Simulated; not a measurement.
**Band-structure calculation of NbAgO$_{3}$ (part 1 of 2)**

The run: band-structure calculation of NbAgO$_{3}$ (Cmmm, 5 atoms in the cell). Method and program: DFT, HSE06, plane waves, PAW, no spin polarisation (unnamed code).

The structure was built on a prototype by a generator; it need not be a known phase. The geometry comes from this level: r2SCAN (a point of a series of strains). It belongs to a series of runs on one base structure; here: shear_xy strain +0.5%.

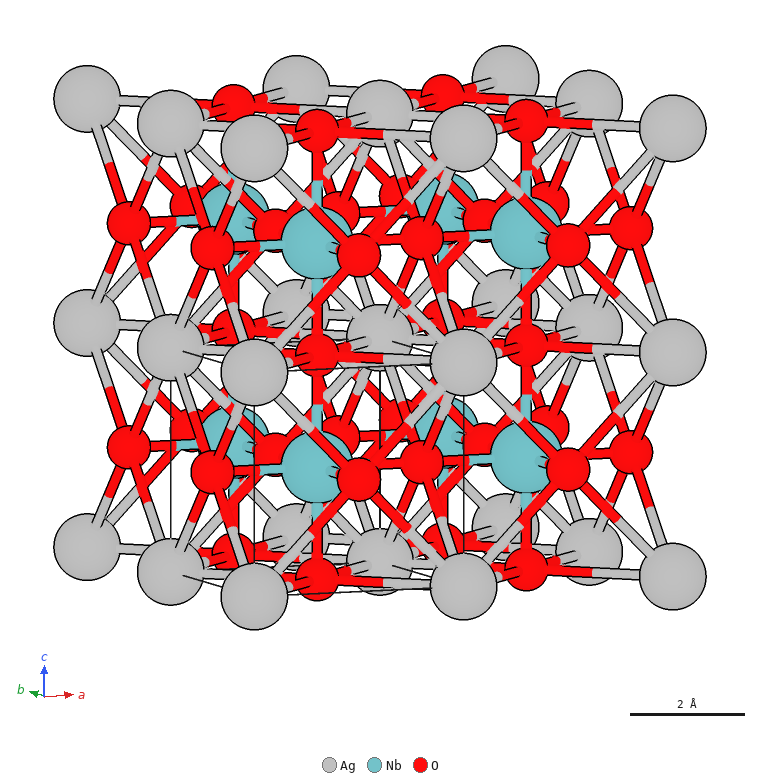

Figure 1. The structure (ball-and-stick view of the cell of the calculation, repeated 2 × 2 × 2, seen slightly off an axis).

### Input
```yaml
crystal:
  lattice:
    - [3.9614587813, 0.009903647, 0.0]
    - [0.009903647, 3.9614587813, 0.0]
    - [0.0, 0.0, 3.9614587813]
  atoms:
    - { symbol: Ag, position: [0.0, 0.0, 0.0] }
    - { symbol: Nb, position: [0.5, 0.5, 0.5] }
    - { symbol: O, position: [0.5, 0.5, 0.0] }
    - { symbol: O, position: [0.5, 0.0, 0.5] }
    - { symbol: O, position: [0.0, 0.5, 0.5] }
kpoints:
  mp_grid: { grid: [4, 4, 4] }
  band_path:
    path: [[0.0, 0.0, 0.0], [0.0, 0.5, 0.0], [0.5, 0.5, 0.0], [0.5, 0.5, 0.5]]
    npoints: 1
hamiltonian:
  xc: hse06
scf:
  occupations: { method: fixed }
  n_extra_bands: 5
output:
  forces: true
  stress: true
  eigenvalues: true
  write_density: true
  write_potential: true
  elf: true
  volumetric_format: npy
```

Command:
```bash
dft run input.yaml --threads 2 --pin off --max-ram 2211MiB --backend cpu --events-out ev --progress --plain --runs-dir out
```

### What the program printed
```
Warning: output.stress: scf.convergence.dr2_threshold = 1e-7 eV (the SCF's general default) is looser than the 5e-10 eV advised for a printed stress (1e-10 eV for each atom of the cell: 5). What an SCF threshold leaves in a stress goes as its square root, and in the free energy as the threshold itself, and one threshold admits the most on a small cell: of the crystals measured, under no hybrid functional and no lock of the moments, on runs that ended without the residual-converged pass, on stresses that held no estimate of that error, the worst erred by over 100 MPa in a component at 1e-7 eV an atom and by under 5 at 1e-10. Set scf.convergence.dr2_threshold to 5e-10 eV or tighter. The threshold is an SCF's pass mark: one that does not reach it within its budget of iterations ends unconverged, or closes short of it on a stop that the run arms, and scf.convergence.dr2_threshold's page says what that costs each kind of run
Warning: output.stress: scf.exx.energy_threshold = 1e-6 eV is looser than the 5e-8 eV advised for a stress under a hybrid functional (1e-8 eV for each atom of the cell: 5). Every SCF of the exchange loop can meet its threshold on dr2 while the loop round them stops early: no threshold on dr2 bounds what that leaves in the stress. Set scf.exx.energy_threshold to 5e-8 eV or tighter. The threshold is the loop's pass mark: a loop that does not reach it within its budget of cycles ends unconverged, and scf.exx.energy_threshold's page has the law
scf.n_extra_bands = 5 over 25 filled bands (N_el = 50.0): the run solves 30 bands
Engine: dft, x86_64-unknown-linux-gnu
Pseudopotentials: kind: paw
Pseudopotential: Ag, paw, valence charge 19, recommended cutoff 420 eV (normal), Ag.paw
Pseudopotential: Nb, paw, valence charge 13, recommended cutoff 420 eV (normal), Nb.paw
Pseudopotential: O, paw, valence charge 6, recommended cutoff 420 eV (normal), O.paw
Functional definition: HSE06
  parameter a = 0.25
  parameter omega = 0.11/bohr
  exchange = pbe_x - a*pbe_x_sr(omega) + a*exact_x_sr(omega)
  correlation = pbe_c
davidson cushion auto → on  (no smearing: the cushion is to keep the highest requested band from converging to the state above it; pin scf.eigensolver.cushion to override)
Crystal: 5 atoms, lattice volume = 62.167 Å³
Basis set: ecut = 420 eV, 1213 PW (Γ), exchange–correlation on 54×54×54 points (8 copies of the dense FFT grid, shifted against one another)
Bands: 30, of which v1, the nominal top of the filled ones, is band 25 counted from 1 (24 counted from 0)
Symmetry: 8 space group operations
Space group: Cmmm (ITA 65), of the structure as read, at distance tolerance 4.0e-5 Å
k-points: 21 of 64
Non-local potential: Ag, projectors of the file, l = 0: 3, l = 1: 2, l = 2: 2, l = 3: 1
Non-local potential: Nb, projectors of the file, l = 0: 3, l = 1: 2, l = 2: 2, l = 3: 1
Non-local potential: O, projectors of the file, l = 0: 2, l = 1: 2, l = 2: 1
PAW form: soft (Blöchl's): semilocal exchange-correlation on the pseudo side does not see the compensation charge
PAW frozen core: Ag, regenerated for the run's functional, and the local potential with it (the file was generated under x = pbe(κ = 0.804, μ = 0.2195149727645171), c = pbe(β = 0.06672455060314922))
PAW frozen core: Nb, regenerated for the run's functional, and the local potential with it (the file was generated under x = pbe(κ = 0.804, μ = 0.2195149727645171), c = pbe(β = 0.06672455060314922))
PAW frozen core: O, regenerated for the run's functional, and the local potential with it (the file was generated under x = pbe(κ = 0.804, μ = 0.2195149727645171), c = pbe(β = 0.06672455060314922))
PAW one-centre angular grid: Ag, 590 points (default); XC on 96 Gauss nodes
PAW one-centre angular grid: Nb, 590 points (default); XC on 64 Gauss nodes
PAW one-centre angular grid: O, 110 points (default); XC on 96 Gauss nodes
Initial density: superposition of atomic densities (neutral atoms: chi_scale 0, normalization atom), corrected by the library's trained network
Initial wavefunctions: pseudopotential atomic-orbital guess
Functional: x = pbe(κ = 0.804, μ = 0.2195149727645171), c = pbe(β = 0.06672455060314922), warm-up for x = pbe(κ = 0.804, μ = 0.2195149727645171) + 0.25 (exact − pbe) at short range (hse, ω = 0.20786987370883472 Å⁻¹), c = pbe(β = 0.06672455060314922); HSE06 as pw.x's `hse` composes it (authors' and Libxc's form: `xc: wpbeh`)
SCF iter   1: F=—  HF=-13846.761345 eV  |F-HF|=—  |Δ(HF+E_count)|=         —  Δρ=2.97e-3  dr2=6.14e-3  ethr=1.77e-3  ⟨swp⟩=5.6  Hψ=2701  notcnv=0
preconditioner: auto → none  [insulator: Δε(μ)=1.494 eV  Ē_g=9.479 eV  n_scr=18 (ndim 8)  ℏωp=27.5 eV  f_vac=0.003]
SCF iter   2: F=—  HF=-13846.763502 eV  |F-HF|=—  |Δ(HF+E_count)|=   2.16e-3  Δρ=3.24e-3  dr2=7.19e-3  ethr=1.23e-5  ⟨swp⟩=3.9  Hψ=2058  notcnv=0
iter 3 solved again at ethr=6.95e-8 eV; its pass at ethr=1.23e-5 eV (dr2=3.47e-5 eV) is discarded
SCF iter   3: F=-13846.762034 eV  HF=-13846.762004 eV  |F-HF|=2.99e-5  |Δ(HF+E_count)|=   1.50e-3  Δρ=5.11e-4  dr2=4.04e-5  ethr=6.95e-8  ⟨swp⟩=3.9  Hψ=3341  notcnv=0
SCF 1 stopped early in 3 iterations: F = -13846.762034 eV  dr2 = 4.04e-5
  greatest PAW one-centre occupation: 1.000 electrons in one spin orbital (limit 2), on the Ag atom at site 0 (counted from 0), in its partial waves of l = 0
Initial density: handed on by an earlier stage of this run
Initial wavefunctions: those handed on with the density
Functional: x = pbe(κ = 0.804, μ = 0.2195149727645171) + 0.25 (exact − pbe) at short range (hse, ω = 0.20786987370883472 Å⁻¹), c = pbe(β = 0.06672455060314922); HSE06 as pw.x's `hse` composes it (authors' and Libxc's form: `xc: wpbeh`)
Exchange kernel: α = 0.2500, screened, ω = 0.2079 Å⁻¹, Wigner–Seitz truncation, v(0) = 1033.9084 eV·Å³, q-mesh 4×4×4, nearest image of the exchange supercell L = 15.85 Å, pair-density grid 20×20×20, without the augmentation charges, whose exchange is taken in its separable form by FFT convolution over the k-point mesh (sized by the pseudopotential files, 27×27×27 at the most), smooth part of the exact exchange by density-matrix convolution
Frozen-core exchange: fock
SCF iter   1: F=—  HF=-13851.731635 eV  |F-HF|=—  |Δ(HF+E_count)|=         —  Δρ=1.94e-2  dr2=3.76e-1  ethr=8.08e-7  ⟨swp⟩=6.3  Hψ=3127  notcnv=0
preconditioner: auto → none  [insulator: Δε(μ)=3.249 eV  Ē_g=11.873 eV  n_scr=18 (ndim 8)  ℏωp=27.5 eV  f_vac=0.003]
SCF iter   2: F=—  HF=-13851.659661 eV  |F-HF|=—  |Δ(HF+E_count)|=   7.20e-2  Δρ=1.62e-2  dr2=1.62e-1  ethr=8.08e-7  ⟨swp⟩=6.0  Hψ=3018  notcnv=0
SCF iter   3: F=—  HF=-13851.625722 eV  |F-HF|=—  |Δ(HF+E_count)|=   3.39e-2  Δρ=3.41e-3  dr2=8.45e-3  ethr=8.08e-7  ⟨swp⟩=5.0  Hψ=2629  notcnv=0
SCF iter   4: F=—  HF=-13851.652825 eV  |F-HF|=—  |Δ(HF+E_count)|=   2.71e-2  Δρ=2.82e-3  dr2=5.36e-3  ethr=8.08e-7  ⟨swp⟩=4.0  Hψ=2360  notcnv=0
SCF iter   5: F=—  HF=-13851.651413 eV  |F-HF|=—  |Δ(HF+E_count)|=   1.41e-3  Δρ=6.67e-4  dr2=1.42e-4  ethr=8.08e-7  ⟨swp⟩=3.8  Hψ=2027  notcnv=0
SCF iter   6: F=-13851.651715 eV  HF=-13851.651736 eV  |F-HF|=2.10e-5  |Δ(HF+E_count)|=   3.23e-4  Δρ=2.50e-4  dr2=2.84e-5  ethr=2.20e-7  ⟨swp⟩=3.0  Hψ=1689  notcnv=0
SCF 2 stopped early in 6 iterations: F = -13851.651715 eV  dr2 = 2.84e-5
  greatest PAW one-centre occupation: 1.001 electrons in one spin orbital (limit 2), on the Ag atom at site 0 (counted from 0), in its partial waves of l = 1
hybrid outer 1: dexx = +3.083e-2 eV, tail = 1.17e-4 eV
Exchange kernel: α = 0.2500, screened, ω = 0.2079 Å⁻¹, Wigner–Seitz truncation, v(0) = 1033.9084 eV·Å³, q-mesh 4×4×4, nearest image of the exchange supercell L = 15.85 Å, pair-density grid 20×20×20, without the augmentation charges, whose exchange is taken in its separable form by FFT convolution over the k-point mesh (sized by the pseudopotential files, 27×27×27 at the most), smooth part of the exact exchange by density-matrix convolution
Frozen-core exchange: fock
SCF iter   1: F=—  HF=-13851.651510 eV  |F-HF|=—  |Δ(HF+E_count)|=         —  Δρ=1.11e-4  dr2=4.41e-6  ethr=1.17e-6  ⟨swp⟩=2.3  Hψ=1392  notcnv=0
preconditioner: auto → none  [insulator: Δε(μ)=2.700 eV  Ē_g=11.507 eV  n_scr=18 (ndim 8)  ℏωp=27.5 eV  f_vac=0.009]
SCF iter   2: F=—  HF=-13851.651510 eV  |F-HF|=—  |Δ(HF+E_count)|=   1.23e-7  Δρ=4.31e-5  dr2=7.33e-7  ethr=6.14e-9  ⟨swp⟩=3.8  Hψ=1950  notcnv=0
SCF iter   3: F=—  HF=-13851.651512 eV  |F-HF|=—  |Δ(HF+E_count)|=   1.60e-6  Δρ=3.25e-5  dr2=3.32e-7  ethr=1.04e-9  ⟨swp⟩=4.0  Hψ=1958  notcnv=0
SCF iter   4: F=—  HF=-13851.651512 eV  |F-HF|=—  |Δ(HF+E_count)|=   1.01e-7  Δρ=9.53e-6  dr2=2.18e-8  ethr=6.28e-10  ⟨swp⟩=3.0  Hψ=1508  notcnv=0
SCF iter   5: F=—  HF=-13851.651512 eV  |F-HF|=—  |Δ(HF+E_count)|=   1.93e-9  Δρ=5.21e-6  dr2=1.71e-8  ethr=3.65e-11  ⟨swp⟩=3.1  Hψ=1796  notcnv=0
SCF iter   6: F=-13851.651512 eV  HF=-13851.651512 eV  |F-HF|=1.27e-11  |Δ(HF+E_count)|=   3.36e-9  Δρ=6.11e-7  dr2=3.00e-9  ethr=2.73e-11  ⟨swp⟩=3.0  Hψ=1478  notcnv=0
SCF 3 converged in 6 iterations: F = -13851.651512 eV  dr2 = 3.00e-9
  Residual-converged pass: ⟨swp⟩=2.6  Hψ=1242  notcnv=0  max |occ|·‖R‖ = 2.4e-6 eV (tolerance 2.4e-6 eV)  dr2=3.00e-9  dr2_onsite=1.44e-11  max |Δocc| = 0.0e0
  greatest PAW one-centre occupation: 1.002 electrons in one spin orbital (limit 2), on the Ag atom at site 0 (counted from 0), in its partial waves of l = 1
```

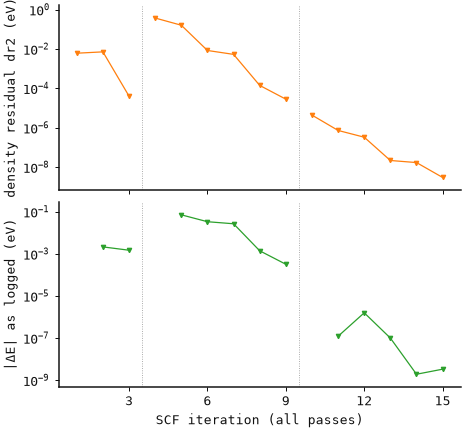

Figure 2. Convergence of the self-consistent field: density residual dr2 and size of the energy change against the SCF iteration. The run starts with a semilocal functional; after that each stretch between dotted lines is one SCF of the hybrid functional between two exact rebuilds of the exchange operator by the outer loop. Early passes are stopped at a loose threshold. The passes take 3, 6 and 6 iterations.

```
hybrid outer 2: dexx = +1.735e-6 eV, tail = 4.02e-8 eV, Δε = 9.37e-3 eV (about 2.22e-4 eV left of the loop's levels)
the search or the solves at the SCF's close seem to have found levels that the self-consistency loop had missed (the run counts 3). By its estimate they hold under 1e-12 electrons; where the run keeps them, the occupations were computed again with them
NSCF: frozen V_eff on 4 k-points
hybrid SCF converged: 2 outer / 12 inner (+3 warm-up), last move |dexx| = 1.73e-6 eV, tail = 4.02e-8 eV
Stability not checked: this state was not tested for a lower state beside it, because the functional holds exact exchange (a hybrid, or Hartree-Fock), whose exchange loop this test does not read (fock_operator; see scf.lower_state_search)
Free energy (F): -13851.651512 eV
Frozen-core exchange: fock
Harris-Foulkes:  -13851.651512 eV  (|F-HF|=1.27e-11)
Internal energy: -13851.651512 eV  (E = F + TS)
E sigma→0 (E₀):  -13851.651512 eV
Fermi energy:    9.714523 eV
--- Per-component energies (eV) ---
  E_band       = -534.760611
  E_kinetic    = 1450.735064
  E_local      = -4266.598503  (includes V_loc(G=0)·N_el)
  E_nonlocal   = 338.001276
  E_hartree    = 1708.975512
  E_xc         = -463.996961
  E_vxc        = -577.272692  (∫ρ·V_xc dr)
  E_exx        = -174.675109  (= α·E_x^exact, valence–valence)
  E_paw        = -7398.606254  (= ΣΔE_a)
  E_vpaw       = -548.233532  (= ΣTr[D̂ρ^β])
  E_aug_tail   = 0.007513  (compensation charges beyond the density's cutoff)
  E_ewald      = -5044.417652
  E_core_change = -1.076397  (= ΣΔE_core)
  E_smearing   = -0.000000  (= −TS)
  E_closure    = -0.000001  (closes the sum)
  Σ components = -13851.651512   (vs F -13851.651512, Δ=-1.82e-12)
--- Forces (eV/Å), atoms counted from 1 ---
  atom   1  Ag    -0.00000000    -0.00000000     0.00000000
  atom   2  Nb     0.00000000     0.00000000     0.00000000
  atom   3  O      0.00000000     0.00000000     0.00000000
  atom   4  O     -0.00000000     0.00000000     0.00000000
  atom   5  O      0.00000000    -0.00000000     0.00000000
  max |Σ_I F_I| component: 4.58e-29 eV/Å
--- Stress (GPa, compression-positive) ---
       -1.772962      -0.348073       0.000000
       -0.348073      -1.772962       0.000000
        0.000000       0.000000      -1.771841
  P = ⅓ Tr σ = -1.7726 GPa (-17.726 kbar)
--- Band table (eV; the first three rows and the last of 21) ---
```

Run time: the HSE06 single point behind this (5 atoms in its input) took 17 s of wall time on 2 threads (processor not recorded). The unnamed code was a development build.
